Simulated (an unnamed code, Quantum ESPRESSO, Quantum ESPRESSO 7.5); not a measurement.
# Ballistic transmission: 4 layers of V in Al(111), on the host's sites

How well does the junction conduct in the ballistic limit? It is: 4 layers of V in Al(111), on the host's sites.

Calculated with Quantum ESPRESSO 7.5; plane-wave DFT, PBE, GBRV ultrasoft pseudopotentials (cross-check by the unnamed code with PAW datasets).

## Step 1: The starting structure

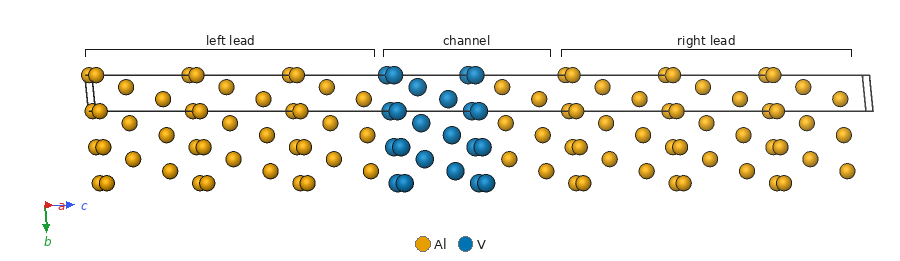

The starting structure, seen from the side, with the c axis across the page (aluminium orange, vanadium blue). 1×3×1 cells are drawn. Some periodic images of atoms are drawn too.

The cell holds 24 atoms: 20 Al and 4 V. Its edges and angles: a = 2.857 Å, b = 2.857 Å, c = 54.214 Å, α = 90.0°, β = 90.0°, γ = 60.0°. It derives from Al. Regions: left lead, 9 atoms (9 Al); channel, 6 atoms (4 V and 2 Al); right lead, 9 atoms (9 Al). The structure is stacked along c, and the current runs across the ab planes.

This run has no spin polarisation, although V can carry a moment. A spin-polarised state was not tried and may lie lower.

## Step 2: SCF with pw.x

One periodic cell holds a stretch of lead, the junction and more lead; the atoms stay as built.

scf.in

```
&control
  prefix = 'scf'
  outdir = './out'
  pseudo_dir = './pseudo'
  calculation = 'scf'
  tprnfor = .true.
/
&system
  ibrav = 0
  nat = 24
  ntyp = 2
  ecutwfc = 40
  ecutrho = 200
  occupations = 'smearing'
  smearing = 'mv'
  degauss = 0.01
/
&electrons
  conv_thr = 1e-07
  mixing_beta = 0.25
  electron_maxstep = 120
  mixing_mode = 'local-TF'
/
ATOMIC_SPECIES
  Al  26.9815  al_pbe_v1.uspp.F.UPF
  V   50.9415  v_pbe_v1.4.uspp.F.UPF
CELL_PARAMETERS angstrom
  2.85671139599365 0.00000000000000 0.00000000000000
  1.42835569799683 2.47398464021101 0.00000000000000
  0.00000000000000 0.00000000000000 54.21440117868111
ATOMIC_POSITIONS crystal
  Al  0.000000000000 0.000000000000 0.000000000000
  Al  0.333333333000 0.333333333000 0.043023533172
  Al  0.666666667000 0.666666667000 0.086047066345
  Al  0.000000000000 0.000000000000 0.129070599517
  Al  0.333333333000 0.333333333000 0.172094132689
  Al  0.666666667000 0.666666667000 0.215117665861
  Al  0.000000000000 0.000000000000 0.258141199034
  Al  0.333333333000 0.333333333000 0.301164732206
  Al  0.666666667000 0.666666667000 0.344188265378
  V   0.000000000000 0.000000000000 0.383141199034
  V   0.333333333000 0.333333333000 0.418023533172
  V   0.666666667000 0.666666667000 0.452905867311
  V   0.000000000000 0.000000000000 0.487788201450
  Al  0.333333333000 0.333333333000 0.526741135105
  Al  0.666666667000 0.666666667000 0.569764668277
  Al  0.000000000000 0.000000000000 0.612788201450
  Al  0.333333333000 0.333333333000 0.655811734622
  Al  0.666666667000 0.666666667000 0.698835267794
  Al  0.000000000000 0.000000000000 0.741858800966
  Al  0.333333333000 0.333333333000 0.784882334139
  Al  0.666666667000 0.666666667000 0.827905867311
  Al  0.000000000000 0.000000000000 0.870929400483
  Al  0.333333333000 0.333333333000 0.913952933655
  Al  0.666666667000 0.666666667000 0.956976466828
K_POINTS automatic
  10 10 1 0 0 0
```

Launch:

```
> OMP_NUM_THREADS=1 mpirun -n 4 pw.x -nk 4 -in scf.in > scf.out
```

The program printed:

```text
Program PWSCF v.7.5 starts
[citation notice left out]

     Parallel version (MPI & OpenMP), running on       4 processor cores
     Number of MPI processes:                 4
     Threads/MPI process:                     1

     MPI processes distributed on     1 nodes
[...]
Current dimensions of program PWSCF are:
     Max number of different atomic species (ntypx) = 10
     Max number of k-points (npk) =  40000
     Max angular momentum in pseudopotentials (lmaxx) =  4
     Message from routine setup:
     using ibrav=0 with symmetry is DISCOURAGED, use correct ibrav instead

     K-points division:     npool     =       4
     Subspace diagonalization in iterative solution of the eigenvalue problem:
     a serial algorithm will be used

     G-vector sticks info
     --------------------
     sticks:   dense  smooth     PW     G-vecs:    dense   smooth      PW
     Sum         397     313    109               123041    88097   16097

     Using Slab Decomposition

     bravais-lattice index     =            0
     lattice parameter (alat)  =       5.3984  a.u.
     unit-cell volume          =    2585.6791 (a.u.)^3
     number of atoms/cell      =           24
     number of atomic types    =            2
     number of electrons       =       112.00
     number of Kohn-Sham states=           67
     kinetic-energy cutoff     =      40.0000  Ry
     charge density cutoff     =     200.0000  Ry
     scf convergence threshold =      1.0E-07
     mixing beta               =       0.2500
     number of iterations used =            8  local-TF  mixing
     Exchange-correlation=  SLA  PW   PBX  PBC
                           (   1   4   3   4   0   0   0)

     celldm(1)=   5.398402  celldm(2)=   0.000000  celldm(3)=   0.000000
     celldm(4)=   0.000000  celldm(5)=   0.000000  celldm(6)=   0.000000

     crystal axes: (cart. coord. in units of alat)
               a(1) = (   1.000000   0.000000   0.000000 )
               a(2) = (   0.500000   0.866025   0.000000 )
               a(3) = (   0.000000   0.000000  18.977906 )

     reciprocal axes: (cart. coord. in units 2 pi/alat)
               b(1) = (  1.000000 -0.577350  0.000000 )
               b(2) = (  0.000000  1.154701  0.000000 )
               b(3) = (  0.000000  0.000000  0.052693 )

     PseudoPot. # 1 for Al read from file:
     ./pseudo/al_pbe_v1.uspp.F.UPF
     Pseudo is Ultrasoft + core correction, Zval =  3.0
     Generated by new atomic code, or converted to UPF format
     Using radial grid of  893 points,  3 beta functions with:
                l(1) =   0
                l(2) =   1
                l(3) =   2
     Q(r) pseudized with  8 coefficients,  rinner =    0.900   0.900   0.900
                                                       0.900   0.900

     PseudoPot. # 2 for V  read from file:
     ./pseudo/v_pbe_v1.4.uspp.F.UPF
     Pseudo is Ultrasoft + core correction, Zval = 13.0
     Generated by new atomic code, or converted to UPF format
     Using radial grid of  853 points,  6 beta functions with:
                l(1) =   0
                l(2) =   0
                l(3) =   1
                l(4) =   1
                l(5) =   2
                l(6) =   2
     Q(r) pseudized with  8 coefficients,  rinner =    1.100   1.100   1.100
                                                       1.100   1.100

     atomic species   valence    mass     pseudopotential
     Al                3.00    26.98150     Al( 1.00)
     V                13.00    50.94150     V ( 1.00)

      6 Sym. Ops. (no inversion) found

   Cartesian axes

     site n.     atom                  positions (alat units)
         1        Al     tau(   1) = (   0.0000000   0.0000000   0.0000000  )
         2        Al     tau(   2) = (   0.5000000   0.2886751   0.8164966  )
         3        Al     tau(   3) = (   1.0000000   0.5773503   1.6329932  )
         4        Al     tau(   4) = (   0.0000000   0.0000000   2.4494897  )
         5        Al     tau(   5) = (   0.5000000   0.2886751   3.2659863  )
         6        Al     tau(   6) = (   1.0000000   0.5773503   4.0824829  )
         7        Al     tau(   7) = (   0.0000000   0.0000000   4.8989795  )
         8        Al     tau(   8) = (   0.5000000   0.2886751   5.7154761  )
         9        Al     tau(   9) = (   1.0000000   0.5773503   6.5319726  )
        10        V      tau(  10) = (   0.0000000   0.0000000   7.2712178  )
        11        V      tau(  11) = (   0.5000000   0.2886751   7.9332114  )
        12        V      tau(  12) = (   1.0000000   0.5773503   8.5952051  )
        13        V      tau(  13) = (   0.0000000   0.0000000   9.2571988  )
        14        Al     tau(  14) = (   0.5000000   0.2886751   9.9964439  )
        15        Al     tau(  15) = (   1.0000000   0.5773503  10.8129405  )
        16        Al     tau(  16) = (   0.0000000   0.0000000  11.6294371  )
        17        Al     tau(  17) = (   0.5000000   0.2886751  12.4459336  )
        18        Al     tau(  18) = (   1.0000000   0.5773503  13.2624302  )
        19        Al     tau(  19) = (   0.0000000   0.0000000  14.0789268  )
        20        Al     tau(  20) = (   0.5000000   0.2886751  14.8954234  )
        21        Al     tau(  21) = (   1.0000000   0.5773503  15.7119200  )
        22        Al     tau(  22) = (   0.0000000   0.0000000  16.5284165  )
        23        Al     tau(  23) = (   0.5000000   0.2886751  17.3449131  )
        24        Al     tau(  24) = (   1.0000000   0.5773503  18.1614097  )

     number of k points=    14  Marzari-Vanderbilt smearing, width (Ry)=  0.0100
                       cart. coord. in units 2pi/alat
        k(    1) = (   0.0000000   0.0000000   0.0000000), wk =   0.0200000
        k(    2) = (   0.0000000   0.1154701   0.0000000), wk =   0.1200000
        k(    3) = (   0.0000000   0.2309401   0.0000000), wk =   0.1200000
        k(    4) = (   0.0000000   0.3464102   0.0000000), wk =   0.1200000
        k(    5) = (   0.0000000   0.4618802   0.0000000), wk =   0.1200000
        k(    6) = (   0.0000000  -0.5773503   0.0000000), wk =   0.0600000
        k(    7) = (   0.1000000   0.1732051   0.0000000), wk =   0.1200000
        k(    8) = (   0.1000000   0.2886751   0.0000000), wk =   0.2400000
        k(    9) = (   0.1000000   0.4041452   0.0000000), wk =   0.2400000
        k(   10) = (   0.1000000  -0.6350853   0.0000000), wk =   0.2400000
[...]
k(   14) = (   0.3000000  -0.6350853   0.0000000), wk =   0.1200000

     Dense  grid:   123041 G-vectors     FFT dimensions: (  25,  25, 480)

[...]
total energy              =    -714.39839952 Ry
     estimated scf accuracy    <       0.00004134 Ry

     iteration # 24     ecut=    40.00 Ry     beta= 0.25
[...]
negative rho (up, down):  4.397E-03 0.000E+00

[...]
total energy              =    -714.39840050 Ry
     estimated scf accuracy    <       0.00000030 Ry

     iteration # 25     ecut=    40.00 Ry     beta= 0.25
[...]
negative rho (up, down):  4.396E-03 0.000E+00

[...]
total energy              =    -714.39840055 Ry
     estimated scf accuracy    <       0.00000095 Ry

     iteration # 26     ecut=    40.00 Ry     beta= 0.25
[...]
negative rho (up, down):  4.397E-03 0.000E+00

[...]
End of self-consistent calculation

          k = 0.0000 0.0000 0.0000 ( 11259 PWs)   bands (ev):

   -54.7014 -54.6868 -54.4342 -54.2640 -28.8814 -28.7126 -28.3267 -28.3267
   -28.3140 -28.3140 -28.2604 -28.1070 -28.1070 -27.9648 -27.9648 -27.7962
    -2.0291  -1.9803  -1.8938  -1.7822  -1.6322  -1.4523  -1.2449  -1.0122
    -0.7491  -0.4517  -0.1316   0.2217   0.5987   1.0100   1.4284   1.9008
     2.3235   2.8788   3.0535   3.7066   3.8752   4.6062   4.8984   5.6378
     5.7402   6.1121   6.5739   7.0788   7.7395   8.4613   8.7785   8.7785
     8.9710   8.9710   9.1629   9.4676   9.4676   9.5140   9.5140   9.9543
    10.2335  10.5760  10.8041  10.8041  10.8587  11.3420  11.3420  11.4558
    11.5095  11.5095  11.6537

          k = 0.0000 0.1155 0.0000 ( 11219 PWs)   bands (ev):

   -54.6930 -54.6800 -54.4279 -54.2642 -28.8613 -28.7154 -28.3949 -28.3635
   -28.3395 -28.3243 -28.2420 -28.1381 -28.1163 -27.9750 -27.9661 -27.7973
    -1.7872  -1.7385  -1.6522  -1.5408  -1.3910  -1.2114  -1.0043  -0.7721
    -0.5093  -0.2125   0.1073   0.4598   0.8369   1.2470   1.6669   2.1372
     2.5678   3.1158   3.3134   3.9397   4.1147   4.8299   5.1331   5.8495
     5.9694   6.3254   6.7709   7.2731   7.9065   8.5478   8.7332   8.7568
     8.8351   9.0917   9.1460   9.2545   9.5205   9.6109   9.6521   9.8603
    10.1795  10.5072  10.6592  10.6857  11.0008  11.1156  11.3278  11.4194
    11.6478  11.6557  12.1198

          k = 0.0000 0.2309 0.0000 ( 11109 PWs)   bands (ev):

   -54.6710 -54.6620 -54.4105 -54.2656 -28.8116 -28.7260 -28.5286 -28.4641
   -28.3728 -28.3512 -28.2835 -28.1981 -28.1393 -27.9871 -27.9711 -27.8118
    -1.0637  -1.0153  -0.9294  -0.8186  -0.6695  -0.4909  -0.2849  -0.0542
     0.2073   0.5022   0.8207   1.1706   1.5471   1.9536   2.3757   2.8400
     3.2855   3.8164   4.0604   4.6124   4.8131   5.4776   5.7831   6.3855
     6.6125   6.8840   7.2539   7.7903   8.1846   8.2338   8.4127   8.7643
     8.9253   8.9704   9.1160   9.5670   9.5809   9.7882   9.8612  10.0351
    10.1388  10.3788  10.6814  10.7637  10.9880  11.3132  11.4603  11.6485
    11.8503  12.1589  12.4451

          k = 0.0000 0.3464 0.0000 ( 11068 PWs)   bands (ev):

   -54.6438 -54.6393 -54.3858 -54.2708 -28.7836 -28.7371 -28.6506 -28.5871
   -28.4133 -28.3839 -28.3639 -28.2429 -28.1661 -27.9943 -27.9797 -27.8454
     0.1350   0.1830   0.2682   0.3779   0.5255   0.7021   0.9058   1.1336
     1.3922   1.6831   1.9981   2.3428   2.7157   3.1149   3.5349   3.9877
     4.4392   4.9441   5.1500   5.6013   5.8668   6.2965   6.5688   6.9106
     7.3947   7.5566   7.6489   7.7643   8.1740   8.2780   8.4527   8.7893
     8.8946   9.0009   9.1530   9.2911   9.4323   9.6008   9.6476   9.7826
     9.9160  10.0388  10.1817  10.3125  10.3520  10.3667  10.6056  10.6489
    10.7528  10.8164  10.9023

          k = 0.0000 0.4619 0.0000 ( 10960 PWs)   bands (ev):

   -54.6220 -54.6205 -54.3604 -54.2806 -28.8119 -28.7916 -28.6927 -28.6699
   -28.4456 -28.4099 -28.3912 -28.2748 -28.1869 -28.0071 -27.9880 -27.8805
     1.7979   1.8451   1.9289   2.0366   2.1816   2.3545   2.5538   2.7758
     3.0281   3.3106   3.6168   3.9494   4.3100   4.6892   5.0909   5.5023
     5.8909   5.9566   6.1044   6.3281   6.4520   6.4892   6.5510   6.6017
     6.6759   6.7956   6.8207   6.9223   7.0783   7.1675   7.3780   7.5109
     7.6170   7.7633   7.8371   8.1014   8.2774   8.4122   8.6176   8.6783
     8.7777   8.9461   9.1179   9.3119   9.4827   9.5931   9.7057   9.8767
    10.0071  10.3435  10.4724

          k = 0.0000-0.5774 0.0000 ( 10932 PWs)   bands (ev):

   -54.6137 -54.6132 -54.3476 -54.2874 -28.8399 -28.8130 -28.7205 -28.6864
   -28.4578 -28.4198 -28.3713 -28.2974 -28.1948 -28.0161 -27.9914 -27.8945
     3.9051   3.9058   3.9494   3.9521   4.0279   4.0344   4.1282   4.1387
     4.2610   4.2796   4.4119   4.4441   4.5874   4.6631   4.8223   4.8750
     5.0491   5.1067   5.2977   5.3575   5.5709   5.6340   5.8229   5.8633
     6.0311   6.0918   6.1818   6.2567   6.5857   6.6565   7.0544   7.0750
     7.1070   7.3523   7.5318   7.7115   7.7606   8.0442   8.1733   8.3499
     8.5535   8.7213   8.8962   8.9987   9.0496   9.4482   9.5685   9.5886
     9.8893   9.8931   9.9909

[...]
the Fermi energy is     9.2312 ev

!    total energy              =    -714.39840055 Ry
     estimated scf accuracy    <       0.00000004 Ry
     smearing contrib. (-TS)   =       0.00032827 Ry
     internal energy E=F+TS    =    -714.39872882 Ry

     The total energy is F=E-TS. E is the sum of the following terms:
     one-electron contribution =  -11453.10028626 Ry
     hartree contribution      =    5769.62160732 Ry
     xc contribution           =    -164.55101989 Ry
     ewald contribution        =    5133.63097001 Ry

     convergence has been achieved in  26 iterations

     negative rho (up, down):  4.397E-03 0.000E+00

     Forces acting on atoms (cartesian axes, Ry/au):

     atom    1 type  1   force =     0.00000000    0.00000000   -0.00015526
     atom    2 type  1   force =     0.00000000    0.00000000    0.00030181
     atom    3 type  1   force =     0.00000000    0.00000000   -0.00087965
     atom    4 type  1   force =     0.00000000    0.00000000    0.00114160
     atom    5 type  1   force =     0.00000000    0.00000000    0.00002590
     atom    6 type  1   force =     0.00000000    0.00000000   -0.00209260
     atom    7 type  1   force =    -0.00000000   -0.00000000    0.00353900
     atom    8 type  1   force =     0.00000000    0.00000000   -0.00199685
     atom    9 type  1   force =     0.00000000    0.00000000   -0.00541240
     atom   10 type  2   force =     0.00000000    0.00000000    0.00355225
     atom   11 type  2   force =     0.00000000    0.00000000    0.00060200
     atom   12 type  2   force =     0.00000000    0.00000000   -0.00060246
     atom   13 type  2   force =     0.00000000    0.00000000   -0.00355063
     atom   14 type  1   force =     0.00000000    0.00000000    0.00540466
     atom   15 type  1   force =     0.00000000    0.00000000    0.00200334
     atom   16 type  1   force =     0.00000000    0.00000000   -0.00354334
     atom   17 type  1   force =     0.00000000    0.00000000    0.00209235
     atom   18 type  1   force =     0.00000000    0.00000000   -0.00002021
     atom   19 type  1   force =     0.00000000    0.00000000   -0.00114658
     atom   20 type  1   force =     0.00000000    0.00000000    0.00088124
     atom   21 type  1   force =     0.00000000    0.00000000   -0.00029726
     atom   22 type  1   force =     0.00000000    0.00000000    0.00014977
     atom   23 type  1   force =     0.00000000    0.00000000   -0.00040107
     atom   24 type  1   force =     0.00000000    0.00000000    0.00040438

     Total force =     0.011446     Total SCF correction =     0.001037

[...]
=------------------------------------------------------------------------------=
   JOB DONE.
=------------------------------------------------------------------------------=
```

Elapsed: 3.4 min, on 4 MPI ranks of Arm Neoverse V2, shared host; peak memory 1.2 GiB; 14 min of CPU time.

This step gave:

* free energy: -9719.8854 eV
* Fermi energy: 9.231 eV

The program's own clock; routines nest. Time by routine:

```
     routine  wall time (s)  calls
       PWSCF          202.9      1
   electrons          196.1      1
     c_bands            160     26
     cegterg          132.6    104
       h_psi          92.61    312
        fftw          66.26  36822
    vloc_psi          60.53    312
    sum_band          25.91     26
      calbec          23.89    432
  add_vuspsi          15.76    312
       s_psi          15.74    312
h_psi:calbec          15.59    312
    init_run           4.94      1
     mix_rho            4.5     26
```

The run needed 26 iterations to bring the estimated error under 1e-07 Ry; the largest force on any atom, held or free, is 0.14 eV/Å.

(Part 1 of 4 ends here.)

[Logs are printed without paths, hosts, clocks, repeated set-up lines and the standing remarks that a program may print on its own settings, such as how far it seeks lower states.]

[Hosts, paths, dates, database ids (printed as entryN), source tags and the programs' standing remarks are cut or masked in the printed files.]

[Maps of the electrostatic potential energy from the unnamed code leave out the sawtooth potential of an applied field or a dipole correction, so their vacuum need not be flat; planar profiles and work functions include it.]
